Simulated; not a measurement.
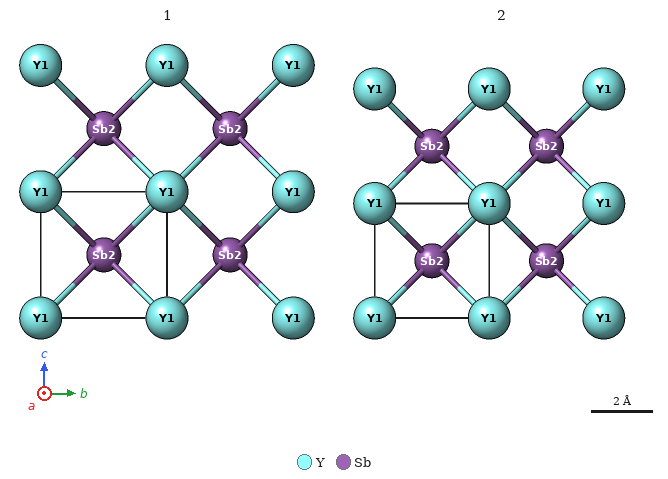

Two geometries of crystalline YSb (built on the CsCl type), drawn at one scale. One is the start of a relaxation, the other its converged end. The picture is a ball-and-stick view of the cell of the calculation, repeated 1 × 2 × 2 with one cell outlined, seen along the a axis.

These are results of DFT, PBE, plane waves, PAW, not measurements. Set-up: plane-wave cutoff 420 eV; k-point mesh 6 × 6 × 6; occupations fermi dirac; smearing width 0.02 eV; no spin polarisation; cell and atoms relaxed; force threshold 0.005 eV/Å.

> Which one is relaxed?

Structure 2 is the relaxed one. No atom moves by more than 0.005 Å relative to the cell. The volume changes by −25.4 %, with a = b = c 4.195 → 3.805 Å (−9.3 %). Some distances before and after: Y1–Sb2 3.633 → 3.295 Å. The space group stays Pm-3m (No. 221). The energy falls by 383 meV per atom in 4 accepted moves (5 points after the start). All forces vanish by symmetry, so only the cell relaxes. Pressure: −10.15 GPa at the start and −0.02 GPa at the end. At 1 point the geometry stayed and the basis and grid were re-selected for the new cell (energy shift of 0.8 meV per atom at most each time).

The PBE relaxation behind this (2 atoms in its input) took 21 s on 2 threads (processor not recorded). The program was a development build.
